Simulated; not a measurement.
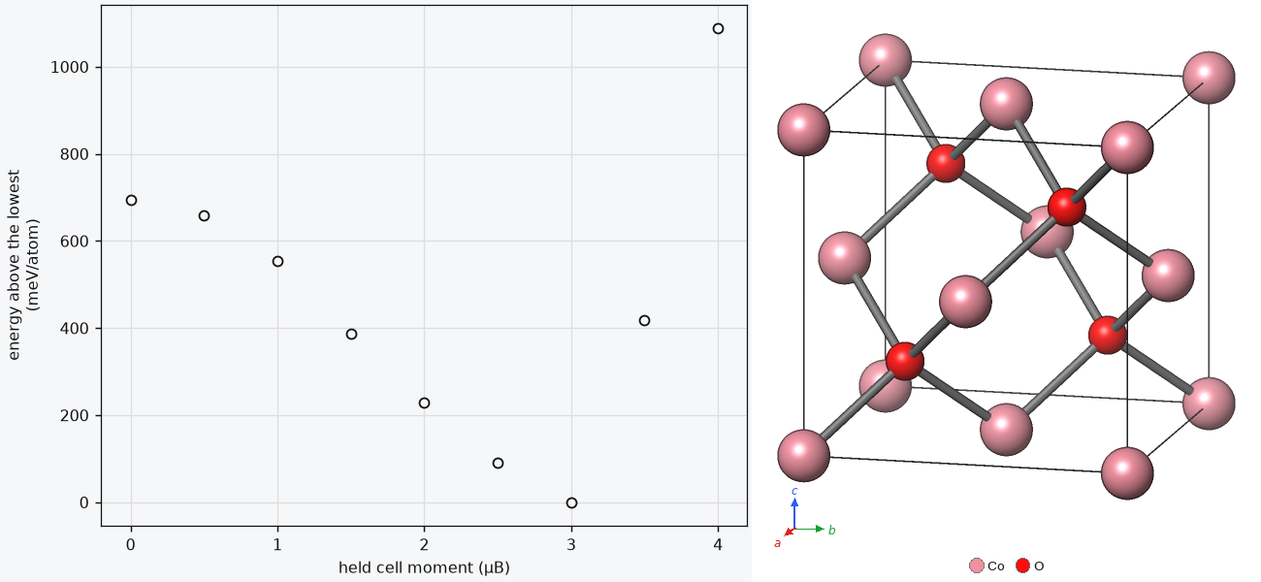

Plotted: energy above the lowest against held cell moment for CoO, space group F-43m (No. 216) (cell built by us, not taken from a database). The conventional cell is drawn beside the plot.

Starting cell:
```yaml
crystal:
  lattice:
    - [0.00000, 2.27124, 2.27124]
    - [2.27124, 0.00000, 2.27124]
    - [2.27124, 2.27124, 0.00000]
  atoms:
    - { symbol: Co, position: [0.00000, 0.00000, 0.00000] }
    - { symbol: O, position: [0.25000, 0.25000, 0.25000] }
```

Calculation: fixed-spin-moment curve at fixed atoms: the total collinear moment of the cell is held, energies count from the lowest point of the curve; plane-wave DFT of a periodic cell. Level: r2SCAN, collinear spin.

```csv
setting,value
cell charge,0 e
exact exchange fraction,0
potentials,PAW default
wave cutoff,500 eV
k mesh,14x14x14
occupation rule,Gaussian
occupation width,0.02 eV
```

### Where does the curve of the energy above the lowest have its lowest point?

The lowest computed point is at held cell moment 3.0 μB (0 meV/atom).

Keep in mind: one run started without moments; not tested for a lower state.

Cost: 9 timed runs behind this (r2SCAN single point; inputs of 2 atoms) needed 12 to 34 s of wall time each (median 31 s), on one thread of Arm Neoverse V1. Launch command: `dft run input.yaml --threads 1 --pin off --max-ram 2560MiB --backend cpu --events-out ev --progress --plain --runs-dir out`. The hosts were shared, and the program was a development build.
